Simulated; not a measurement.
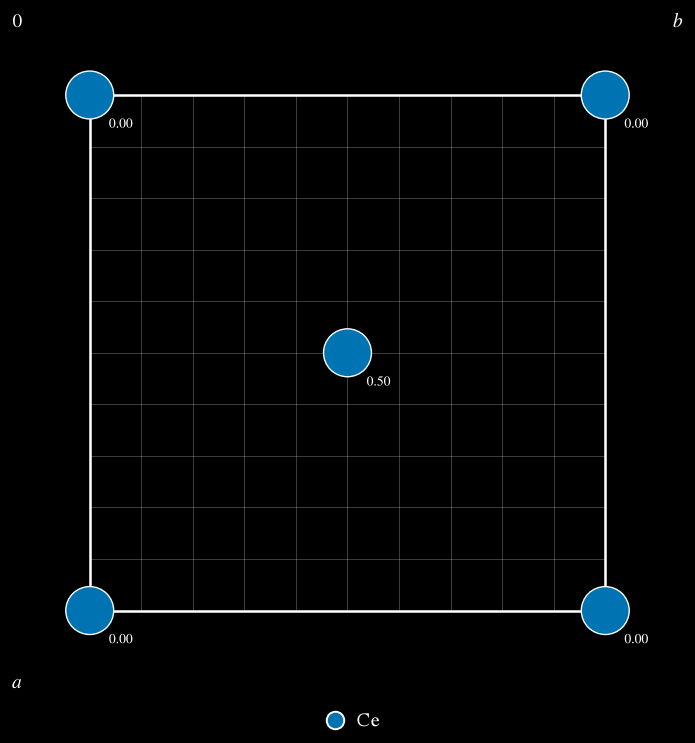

Plan of a unit cell projected along c (a down the page, b across); the numbers are heights as fractions of c, and atoms on the cell's edges are repeated. The grid marks tenths of a and b. Source: the end point of a relaxation with DFT, LDA (PW92), plane waves (420 eV) with PAW, scalar-relativistic; the starting structure was generated, so it need not be a known form of this composition. The drawing is computed from the coordinates (standard cell, symmetry found to 0.002 Å).

a = 3.598 Å, b = 3.598 Å, c = 3.598 Å, α = 90.00°, β = 90.00°, γ = 90.00°.

What does the cell contain?

Answer. 2 Ce: Ce, Z = 2.

Which space group?

Answer. Im-3m, No. 229, body-centred cubic.

Give the fractional coordinates of all atoms, to two places.

Answer.
```csv
atom,x,y,z
Ce,0.00,0.00,0.00
Ce,0.50,0.50,0.50
```

Timing: the run behind this (2 atoms in its input) needed 73 s (wall time) on 4 threads of Intel Xeon at 2.5 GHz (Skylake/Cascade Lake), with a peak memory of 0.47 GiB. The host was shared with other jobs. The program was a development build.
